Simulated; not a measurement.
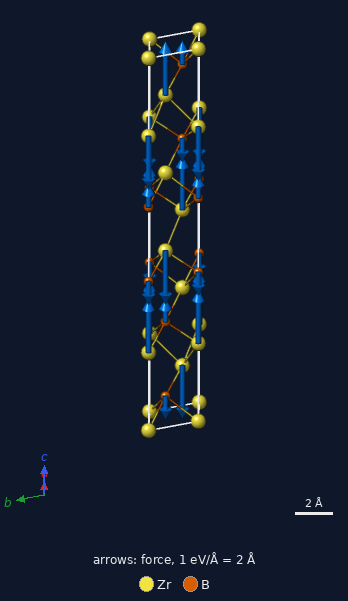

Starting geometry of crystalline Zr3B2 (built on the tetradymite_166 type) (coarse preliminary run) with the computed forces as blue arrows. A ball-and-stick model of the conventional cell (3 times the calculation's cell), seen from a free direction. Lengths and directions refer to the drawn axes.

Case: tetradymite type (R-3m, No. 166).

These are results of DFT PBE, scalar-relativistic, plane waves, PAW, not measurements. Set-up: plane-wave cutoff 420 eV; k-point mesh 6 × 6 × 6; occupations gaussian; smearing width 0.1 eV; no spin polarisation; cell and atoms relaxed; force threshold 0.04 eV/Å; at most 70 steps.

Question: What follows when this structure is relaxed?

Answer: It isn't relaxed: the largest force vector, on Zr atoms, is 1.59 eV/Å. The atoms end up moving mostly along the starting forces (cosine between the two patterns 0.99). The energy falls by 3.381 eV per cell of the calculation in 7 accepted moves (9 points after the start). Largest force component: 1.6 eV/Å at the start, 0.027 eV/Å at the end. The pressure goes from 51.41 to 0.08 GPa. At 2 points the geometry stayed and the basis and grid were re-selected for the new cell (energy shift of 40.0 meV per cell of the calculation at most each time). The largest moves relative to the cell, 0.40 Å, are those of Zr atoms. Largest moves by element: Zr 0.40 Å, B 0.23 Å. The drawn cell changes as follows: a = b 3.147 → 3.418 Å (+8.6 %), c 21.882 → 25.604 Å (+17.0 %); the volume changes by +38.0 %. Some distances before and after: Zr–Zr 2.611 → 3.579 Å, Zr–Zr 3.147 → 3.418 Å, B–Zr 2.206 → 2.360 Å, Zr–Zr 3.263 → 3.405 Å. Near contacts open: Zr–Zr (2.61 → 3.58 Å). Bond angles that change, for instance: B–Zr–B 95.0° → 92.3°, Zr–B–Zr 85.0° → 87.7°, B–Zr–B 85.0° → 87.7°. The space group stays R-3m (No. 166). The run took roughly 80 core-seconds on a shared host.
